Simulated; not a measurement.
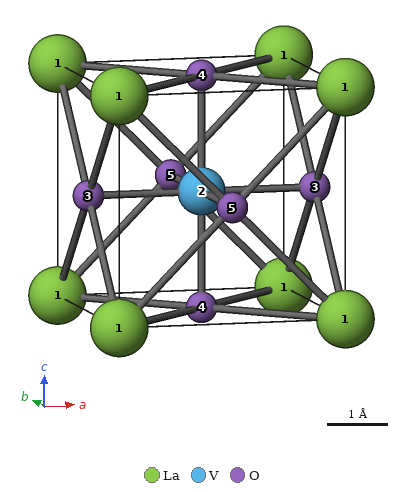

The input geometry (ball-and-stick view of the cell of the calculation, seen at an oblique angle; atoms are numbered from 1 in the order of the input). An atom can appear more than once, as a periodic image.

Geometry relaxation of LaVO3 (part 1 of 3)

System: LaVO3 (Pm-3m, 5 atoms in the cell).
Method: DFT PBE, scalar-relativistic, plane waves, PAW, spin-polarised.

The structure was built on a prototype by a generator; it need not be a known phase. Figures and captions count atoms from 1; the log counts them from 0 in places.

### What the program printed
```
La: projections on atomic orbitals take those of the free atom [Kr 4d10] 4f0 5s2 5p6 5d1 6s2, of charge +0.00 (hamiltonian.pseudopotentials.projection_atoms); the dataset's partial waves leave at most 1.9e-5 of an orbital's norm unspanned inside its sphere
Engine: dft, x86_64-unknown-linux-gnu
Pseudopotentials: kind: paw
Pseudopotential: La, paw, valence charge 11, recommended cutoff 420 eV (normal), La.paw
Pseudopotential: V, paw, valence charge 13, recommended cutoff 420 eV (normal), V.paw
Pseudopotential: O, paw, valence charge 6, recommended cutoff 420 eV (normal), O.paw
Functional definition: PBE
  parameter kappa = 0.804
  parameter beta = 0.06672455060314922
  exchange = pbe_x(kappa = kappa, mu = beta*pi^2/3)
  correlation = pbe_c(beta = beta)
Crystal: 5 atoms, lattice volume = 60.374 Å³
Basis set: ecut = 420 eV, 1189 PW (Γ), exchange–correlation on 54×54×54 points (8 copies of the dense FFT grid, shifted against one another)
Bands: 27, of which v1, the nominal top of the filled ones, is band 21 counted from 1 (20 counted from 0)
Symmetry: 48 space group operations
Space group: Pm-3m (ITA 221), of the structure as read, at distance tolerance 3.9e-5 Å
Magnetic group: BNS 221.92 (UNI 1594), of the structure as read, at distance tolerance 3.9e-5 Å
k-points: 35 of 512
Non-local potential: La, projectors of the file, l = 0: 3, l = 1: 2, l = 2: 2, l = 3: 3
Non-local potential: V, projectors of the file, l = 0: 3, l = 1: 2, l = 2: 3, l = 3: 1
Non-local potential: O, projectors of the file, l = 0: 2, l = 1: 2, l = 2: 1
PAW form: soft (Blöchl's): semilocal exchange-correlation on the pseudo side does not see the compensation charge
PAW one-centre angular grid: La, 590 points (default); XC on 64 Gauss nodes
PAW one-centre angular grid: V, 590 points (default); XC on 64 Gauss nodes
PAW one-centre angular grid: O, 110 points (default); XC on 64 Gauss nodes
Initial density: superposition of atomic densities (chi_scale 0.1, normalization cell, long waves kept (reshape's long-wave potential 0.00 eV rms))
Starting moments: Σ|m| = 1.38 μB on 1 of 5 sites
Initial wavefunctions: pseudopotential atomic-orbital guess
Functional: x = pbe(κ = 0.804, μ = 0.2195149727645171), c = pbe(β = 0.06672455060314922)
SCF iter   1: F=—  HF=-10871.683508 eV  |F-HF|=—  |Δ(HF+E_count)|=         —  Δρ=3.80e-2 (↑3.16e-2 ↓3.80e-2)  dr2=1.95e0  dr2_m=1.44e-1  M=1.156 μB ∫|m|=1.220 μB  β_m=0.30  ethr=3.10e-3  ⟨swp⟩=4.1  Hψ=6593  notcnv=0
preconditioner: auto → Kerker (q_TF=auto, 2.568 Å⁻¹)  [metal: Δε(μ)=0.015 eV  Ē_g=10.212 eV  σ=0.050 eV  W_gap=0.17  n_scr=18 (ndim 8)  ℏωp=27.0 eV  f_vac=0.000  D(μ)=4.06/eV (n_scr^D=32)]
spin=Collinear: Kerker preconditioning applied to the charge; magnetization (m = ρ↑ − ρ↓) channel mixes plain (no charge-response kernel on spin).
SCF iter   2: F=—  HF=-10871.510750 eV  |F-HF|=—  |Δ(HF+E_count)|=   1.73e-1  Δρ=1.95e-2 (↑1.86e-2 ↓1.95e-2)  dr2=4.04e-1  dr2_m=8.07e-2  M=1.156 μB ∫|m|=1.204 μB  β_m=0.30  ethr=3.10e-3  ⟨swp⟩=2.3  Hψ=3128  notcnv=0  defer=76
SCF iter   3: F=—  HF=-10871.560338 eV  |F-HF|=—  |Δ(HF+E_count)|=   4.96e-2  Δρ=1.24e-2 (↑1.24e-2 ↓1.21e-2)  dr2=1.48e-1  dr2_m=4.09e-2  M=1.161 μB ∫|m|=1.200 μB  β_m=0.30  ethr=9.63e-4  ⟨swp⟩=3.1  Hψ=3132  notcnv=0  defer=74
SCF iter   4: F=—  HF=-10871.606484 eV  |F-HF|=—  |Δ(HF+E_count)|=   4.61e-2  Δρ=6.88e-3 (↑6.88e-3 ↓6.25e-3)  dr2=1.90e-2  dr2_m=1.98e-2  M=1.174 μB ∫|m|=1.209 μB  β_m=1.00  ethr=3.52e-4  ⟨swp⟩=2.9  Hψ=3838  notcnv=0  defer=85
SCF iter   5: F=—  HF=-10871.626380 eV  |F-HF|=—  |Δ(HF+E_count)|=   1.99e-2  Δρ=2.47e-3 (↑1.82e-3 ↓2.47e-3)  dr2=4.65e-3  dr2_m=1.16e-3  M=1.227 μB ∫|m|=1.259 μB  β_m=1.00  ethr=4.52e-5  ⟨swp⟩=2.4  Hψ=3858  notcnv=0  defer=93
SCF iter   6: F=—  HF=-10871.632033 eV  |F-HF|=—  |Δ(HF+E_count)|=   5.65e-3  Δρ=1.27e-3 (↑1.17e-3 ↓1.27e-3)  dr2=1.25e-3  dr2_m=5.27e-4  M=1.262 μB ∫|m|=1.292 μB  β_m=1.00  ethr=1.11e-5  ⟨swp⟩=2.8  Hψ=3473  notcnv=0  defer=90
SCF iter   7: F=—  HF=-10871.632982 eV  |F-HF|=—  |Δ(HF+E_count)|=   9.49e-4  Δρ=1.30e-3 (↑1.30e-3 ↓1.09e-3)  dr2=2.01e-4  dr2_m=7.35e-4  M=1.296 μB ∫|m|=1.325 μB  β_m=1.00  ethr=2.97e-6  ⟨swp⟩=2.2  Hψ=3149  notcnv=0  defer=88
SCF iter   8: F=—  HF=-10871.633849 eV  |F-HF|=—  |Δ(HF+E_count)|=   8.67e-4  Δρ=1.03e-3 (↑1.03e-3 ↓8.00e-4)  dr2=8.53e-5  dr2_m=4.43e-4  M=1.323 μB ∫|m|=1.352 μB  β_m=1.00  ethr=4.80e-7  ⟨swp⟩=2.1  Hψ=3333  notcnv=0  defer=88
SCF iter   9: F=—  HF=-10871.634681 eV  |F-HF|=—  |Δ(HF+E_count)|=   8.32e-4  Δρ=7.88e-4 (↑6.54e-4 ↓7.88e-4)  dr2=4.30e-5  dr2_m=2.78e-4  M=1.346 μB ∫|m|=1.374 μB  β_m=1.00  ethr=2.03e-7  ⟨swp⟩=2.1  Hψ=3718  notcnv=0  defer=89
SCF iter  10: F=—  HF=-10871.635385 eV  |F-HF|=—  |Δ(HF+E_count)|=   7.03e-4  Δρ=8.38e-4 (↑8.38e-4 ↓6.74e-4)  dr2=3.77e-5  dr2_m=3.13e-4  M=1.367 μB ∫|m|=1.395 μB  β_m=1.00  ethr=1.02e-7  ⟨swp⟩=2.0  Hψ=3224  notcnv=0  defer=89
SCF iter  11: F=—  HF=-10871.635949 eV  |F-HF|=—  |Δ(HF+E_count)|=   5.64e-4  Δρ=6.64e-4 (↑6.64e-4 ↓5.85e-4)  dr2=1.70e-5  dr2_m=2.14e-4  M=1.385 μB ∫|m|=1.413 μB  β_m=1.00  ethr=8.99e-8  ⟨swp⟩=2.1  Hψ=3262  notcnv=0  defer=89
SCF iter  12: F=—  HF=-10871.636455 eV  |F-HF|=—  |Δ(HF+E_count)|=   5.06e-4  Δρ=6.19e-4 (↑6.19e-4 ↓5.15e-4)  dr2=1.58e-5  dr2_m=1.76e-4  M=1.402 μB ∫|m|=1.430 μB  β_m=0.30  ethr=4.05e-8  ⟨swp⟩=2.1  Hψ=3262  notcnv=0  defer=89
Mixer restart at iter 12: flushing history
spin-set hold released at iteration 12 (site moments contracting): the magnetisation degrees of freedom join the quasi-Newton model from the next iteration; the mixer history was flushed
SCF iter  13: F=—  HF=-10871.636995 eV  |F-HF|=—  |Δ(HF+E_count)|=   5.40e-4  Δρ=8.05e-4 (↑8.05e-4 ↓6.91e-4)  dr2=1.89e-5  dr2_m=3.08e-4  M=1.412 μB ∫|m|=1.440 μB  β_m=0.41  ethr=3.77e-8  ⟨swp⟩=2.1  Hψ=3219  notcnv=0  defer=89
SCF iter  14: F=—  HF=-10871.637971 eV  |F-HF|=—  |Δ(HF+E_count)|=   9.75e-4  Δρ=1.15e-3 (↑1.15e-3 ↓1.02e-3)  dr2=2.40e-5  dr2_m=6.45e-4  M=1.451 μB ∫|m|=1.480 μB  β_m=0.82  ethr=3.77e-8  ⟨swp⟩=2.5  Hψ=3407  notcnv=0  defer=89
SCF iter  15: F=—  HF=-10871.638084 eV  |F-HF|=—  |Δ(HF+E_count)|=   1.13e-4  Δρ=1.28e-3 (↑1.28e-3 ↓1.13e-3)  dr2=2.91e-5  dr2_m=8.04e-4  M=1.458 μB ∫|m|=1.487 μB  β_m=0.13  ethr=3.77e-8  ⟨swp⟩=1.9  Hψ=2161  notcnv=0  defer=85
SCF iter  16: F=—  HF=-10871.638687 eV  |F-HF|=—  |Δ(HF+E_count)|=   6.04e-4  Δρ=1.59e-3 (↑1.59e-3 ↓1.40e-3)  dr2=1.75e-4  dr2_m=1.21e-3  M=1.500 μB ∫|m|=1.530 μB  β_m=0.55  ethr=3.77e-8  ⟨swp⟩=2.4  Hψ=3379  notcnv=0  defer=85
SCF iter  17: F=—  HF=-10871.639307 eV  |F-HF|=—  |Δ(HF+E_count)|=   6.20e-4  Δρ=2.07e-3 (↑2.07e-3 ↓1.46e-3)  dr2=3.69e-4  dr2_m=1.71e-3  M=1.542 μB ∫|m|=1.572 μB  β_m=0.56  ethr=3.77e-8  ⟨swp⟩=2.5  Hψ=3449  notcnv=0  defer=85
SCF iter  18: F=—  HF=-10871.639499 eV  |F-HF|=—  |Δ(HF+E_count)|=   1.92e-4  Δρ=2.06e-3 (↑2.06e-3 ↓1.58e-3)  dr2=2.60e-4  dr2_m=1.81e-3  M=1.555 μB ∫|m|=1.585 μB  β_m=0.05  ethr=3.77e-8  ⟨swp⟩=2.1  Hψ=3262  notcnv=0  defer=85
SCF iter  19: F=—  HF=-10871.639993 eV  |F-HF|=—  |Δ(HF+E_count)|=   4.94e-4  Δρ=2.32e-3 (↑2.32e-3 ↓1.78e-3)  dr2=3.47e-4  dr2_m=2.30e-3  M=1.584 μB ∫|m|=1.615 μB  β_m=0.17  ethr=3.77e-8  ⟨swp⟩=2.1  Hψ=3337  notcnv=0  defer=85
SCF iter  20: F=—  HF=-10871.640396 eV  |F-HF|=—  |Δ(HF+E_count)|=   4.02e-4  Δρ=2.65e-3 (↑2.65e-3 ↓2.03e-3)  dr2=4.45e-4  dr2_m=2.99e-3  M=1.606 μB ∫|m|=1.638 μB  β_m=0.09  ethr=3.77e-8  ⟨swp⟩=2.1  Hψ=3335  notcnv=0  defer=85
SCF iter  21: F=—  HF=-10871.639472 eV  |F-HF|=—  |Δ(HF+E_count)|=   9.24e-4  Δρ=2.04e-3 (↑2.04e-3 ↓1.55e-3)  dr2=3.60e-4  dr2_m=1.74e-3  M=1.554 μB ∫|m|=1.583 μB  β_m=0.02  ethr=3.77e-8  ⟨swp⟩=2.7  Hψ=3538  notcnv=0  defer=85
SCF iter  22: F=—  HF=-10871.639096 eV  |F-HF|=—  |Δ(HF+E_count)|=   3.76e-4  Δρ=1.77e-3 (↑1.77e-3 ↓1.36e-3)  dr2=1.99e-4  dr2_m=1.34e-3  M=1.529 μB ∫|m|=1.559 μB  β_m=0.02  ethr=3.77e-8  ⟨swp⟩=2.1  Hψ=3317  notcnv=0  defer=85
SCF iter  23: F=—  HF=-10871.638335 eV  |F-HF|=—  |Δ(HF+E_count)|=   7.62e-4  Δρ=1.57e-3 (↑1.57e-3 ↓1.23e-3)  dr2=1.34e-4  dr2_m=1.07e-3  M=1.476 μB ∫|m|=1.505 μB  β_m=0.10  ethr=3.77e-8  ⟨swp⟩=2.5  Hψ=3440  notcnv=0  defer=85
SCF iter  24: F=—  HF=-10871.641060 eV  |F-HF|=—  |Δ(HF+E_count)|=   2.73e-3  Δρ=2.80e-3 (↑2.80e-3 ↓2.33e-3)  dr2=6.62e-4  dr2_m=3.53e-3  M=1.638 μB ∫|m|=1.670 μB  β_m=0.10  ethr=3.77e-8  ⟨swp⟩=3.2  Hψ=4283  notcnv=0  defer=86  recentre
SCF iter  25: F=—  HF=-10871.636378 eV  |F-HF|=—  |Δ(HF+E_count)|=   4.68e-3  Δρ=1.86e-3 (↑1.86e-3 ↓1.46e-3)  dr2=2.97e-4  dr2_m=1.49e-3  M=1.369 μB ∫|m|=1.395 μB  β_m=0.02  ethr=3.77e-8  ⟨swp⟩=3.6  Hψ=5336  notcnv=0  defer=85
SCF iter  26: F=—  HF=-10871.637290 eV  |F-HF|=—  |Δ(HF+E_count)|=   9.12e-4  Δρ=1.56e-3 (↑1.56e-3 ↓1.33e-3)  dr2=1.85e-4  dr2_m=1.13e-3  M=1.410 μB ∫|m|=1.437 μB  β_m=0.02  ethr=3.77e-8  ⟨swp⟩=2.6  Hψ=3770  notcnv=0  defer=84
SCF iter  27: F=—  HF=-10871.639145 eV  |F-HF|=—  |Δ(HF+E_count)|=   1.86e-3  Δρ=1.76e-3 (↑1.76e-3 ↓1.48e-3)  dr2=1.64e-4  dr2_m=1.43e-3  M=1.532 μB ∫|m|=1.562 μB  β_m=0.01  ethr=3.77e-8  ⟨swp⟩=3.2  Hψ=4199  notcnv=0  defer=84
SCF iter  28: F=—  HF=-10871.644753 eV  |F-HF|=—  |Δ(HF+E_count)|=   5.61e-3  Δρ=3.86e-3 (↑3.86e-3 ↓3.02e-3)  dr2=1.07e-3  dr2_m=6.44e-3  M=1.768 μB ∫|m|=1.801 μB  β_m=0.01  ethr=3.77e-8  ⟨swp⟩=3.2  Hψ=4841  notcnv=0  defer=86  recentre
SCF iter  29: F=—  HF=-10871.636326 eV  |F-HF|=—  |Δ(HF+E_count)|=   8.43e-3  Δρ=1.88e-3 (↑1.88e-3 ↓1.46e-3)  dr2=3.08e-4  dr2_m=1.51e-3  M=1.367 μB ∫|m|=1.393 μB  β_m=0.01  ethr=3.77e-8  ⟨swp⟩=3.9  Hψ=5496  notcnv=0  defer=86
SCF iter  30: F=—  HF=-10871.633071 eV  |F-HF|=—  |Δ(HF+E_count)|=   3.25e-3  Δρ=2.04e-3 (↑2.04e-3 ↓1.34e-3)  dr2=5.74e-4  dr2_m=1.55e-3  M=1.217 μB ∫|m|=1.239 μB  β_m=0.02  ethr=3.77e-8  ⟨swp⟩=3.3  Hψ=4552  notcnv=0  defer=87
SCF iter  31: F=—  HF=-10871.633706 eV  |F-HF|=—  |Δ(HF+E_count)|=   6.35e-4  Δρ=2.05e-3 (↑2.05e-3 ↓1.42e-3)  dr2=4.95e-4  dr2_m=1.64e-3  M=1.249 μB ∫|m|=1.271 μB  β_m=0.02  ethr=3.77e-8  ⟨swp⟩=2.2  Hψ=3511  notcnv=0  defer=86
SCF iter  32: F=—  HF=-10871.635710 eV  |F-HF|=—  |Δ(HF+E_count)|=   2.00e-3  Δρ=2.05e-3 (↑2.05e-3 ↓1.52e-3)  dr2=3.60e-4  dr2_m=1.73e-3  M=1.341 μB ∫|m|=1.367 μB  β_m=0.01  ethr=3.77e-8  ⟨swp⟩=3.2  Hψ=4078  notcnv=0  defer=86
SCF iter  33: F=—  HF=-10871.633883 eV  |F-HF|=—  |Δ(HF+E_count)|=   1.83e-3  Δρ=1.91e-3 (↑1.91e-3 ↓1.49e-3)  dr2=3.29e-4  dr2_m=1.57e-3  M=1.258 μB ∫|m|=1.281 μB  β_m=0.00  ethr=3.77e-8  ⟨swp⟩=3.1  Hψ=4068  notcnv=0  defer=86
SCF iter  34: F=—  HF=-10871.635714 eV  |F-HF|=—  |Δ(HF+E_count)|=   1.83e-3  Δρ=2.03e-3 (↑2.03e-3 ↓1.55e-3)  dr2=3.62e-4  dr2_m=1.73e-3  M=1.342 μB ∫|m|=1.367 μB  β_m=0.00  ethr=3.77e-8  ⟨swp⟩=3.1  Hψ=3987  notcnv=0  defer=86
SCF iter  35: F=—  HF=-10871.637784 eV  |F-HF|=—  |Δ(HF+E_count)|=   2.07e-3  Δρ=1.45e-3 (↑1.45e-3 ↓1.12e-3)  dr2=1.93e-4  dr2_m=8.93e-4  M=1.438 μB ∫|m|=1.466 μB  β_m=0.00  ethr=3.77e-8  ⟨swp⟩=3.3  Hψ=4200  notcnv=0  defer=87
SCF iter  36: F=—  HF=-10871.640856 eV  |F-HF|=—  |Δ(HF+E_count)|=   3.07e-3  Δρ=2.69e-3 (↑2.69e-3 ↓2.15e-3)  dr2=4.80e-4  dr2_m=3.19e-3  M=1.630 μB ∫|m|=1.661 μB  β_m=0.00  ethr=3.77e-8  ⟨swp⟩=3.3  Hψ=4516  notcnv=0  defer=86  recentre
SCF iter  37: F=—  HF=-10871.637529 eV  |F-HF|=—  |Δ(HF+E_count)|=   3.33e-3  Δρ=1.45e-3 (↑1.45e-3 ↓1.15e-3)  dr2=1.63e-4  dr2_m=9.17e-4  M=1.423 μB ∫|m|=1.451 μB  β_m=0.00  ethr=3.77e-8  ⟨swp⟩=3.2  Hψ=4604  notcnv=0  defer=84
SCF iter  38: F=—  HF=-10871.639245 eV  |F-HF|=—  |Δ(HF+E_count)|=   1.72e-3  Δρ=1.92e-3 (↑1.92e-3 ↓1.44e-3)  dr2=3.06e-4  dr2_m=1.54e-3  M=1.538 μB ∫|m|=1.569 μB  β_m=0.00  ethr=3.77e-8  ⟨swp⟩=3.2  Hψ=4296  notcnv=0  defer=83
SCF iter  39: F=—  HF=-10871.637523 eV  |F-HF|=—  |Δ(HF+E_count)|=   1.72e-3  Δρ=1.46e-3 (↑1.46e-3 ↓1.13e-3)  dr2=1.53e-4  dr2_m=9.13e-4  M=1.422 μB ∫|m|=1.450 μB  β_m=0.00  ethr=3.77e-8  ⟨swp⟩=3.2  Hψ=4135  notcnv=0  defer=83
SCF iter  40: F=—  HF=-10871.635570 eV  |F-HF|=—  |Δ(HF+E_count)|=   1.95e-3  Δρ=2.00e-3 (↑2.00e-3 ↓1.51e-3)  dr2=3.05e-4  dr2_m=1.68e-3  M=1.336 μB ∫|m|=1.360 μB  β_m=0.00  ethr=3.77e-8  ⟨swp⟩=3.1  Hψ=4172  notcnv=0  defer=83
SCF iter  41: F=—  HF=-10871.633756 eV  |F-HF|=—  |Δ(HF+E_count)|=   1.81e-3  Δρ=2.04e-3 (↑2.04e-3 ↓1.38e-3)  dr2=4.62e-4  dr2_m=1.59e-3  M=1.251 μB ∫|m|=1.274 μB  β_m=0.00  ethr=3.77e-8  ⟨swp⟩=3.1  Hψ=4034  notcnv=0  defer=84
SCF iter  42: F=—  HF=-10871.633040 eV  |F-HF|=—  |Δ(HF+E_count)|=   7.16e-4  Δρ=2.06e-3 (↑2.06e-3 ↓1.30e-3)  dr2=6.00e-4  dr2_m=1.53e-3  M=1.215 μB ∫|m|=1.237 μB  β_m=0.00  ethr=3.77e-8  ⟨swp⟩=2.2  Hψ=3449  notcnv=0  defer=84
```

The PBE cell relaxation behind this (5 atoms in its input) took 8.8 s (wall time) on 8 threads of Intel Xeon 6975P-C (Granite Rapids), with a peak memory of 0.73 GiB. Command: `dft run input.yaml --threads 8 --pin off --max-ram 14336MiB --backend cpu --events-out ev --progress --plain --runs-dir out`. The host was shared, so the time is rough. The program was a development build.
